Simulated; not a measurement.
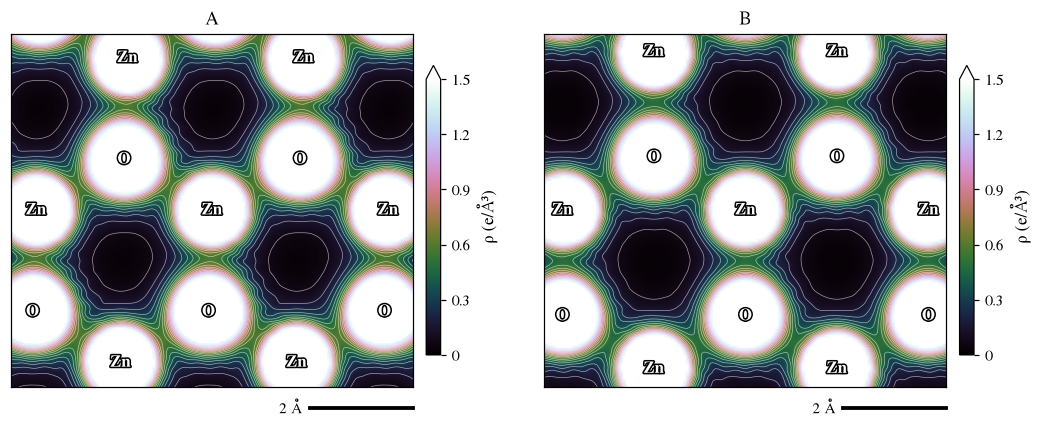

ZnO. The valence charge density (pseudo) of two cells that differ in size and shape, on the (001) plane of each (indices in the axes of the calculation cell), at one length scale and on one colour scale; one has 11.3 and the other 12.7 Å³ an atom.

Level of theory: DFT, r2SCAN, plane waves, PAW.

In a PAW calculation such maps are meaningful between the atoms, not at the nuclei.

**Which is the denser cell? Describe the effect of the change.**

Panel A is the smaller cell, by 11 % in volume. From the larger cell to the smaller, the shortest Zn–O contact goes from 2.05 to 1.97 Å, and the density at its midpoint from 0.5 to 0.59 e/Å³; the pressure goes from −15 to 0.0 GPa; the Kohn–Sham gap goes from 1.2 eV to 1.5 eV.

Time and hardware: of two timed runs behind this (r2SCAN single point; inputs of 4 atoms), the shorter needed 3.4 s of wall time and the longer 11 s, on 4 threads of Arm Neoverse V2. The hosts were shared with other jobs. The program was a development build.
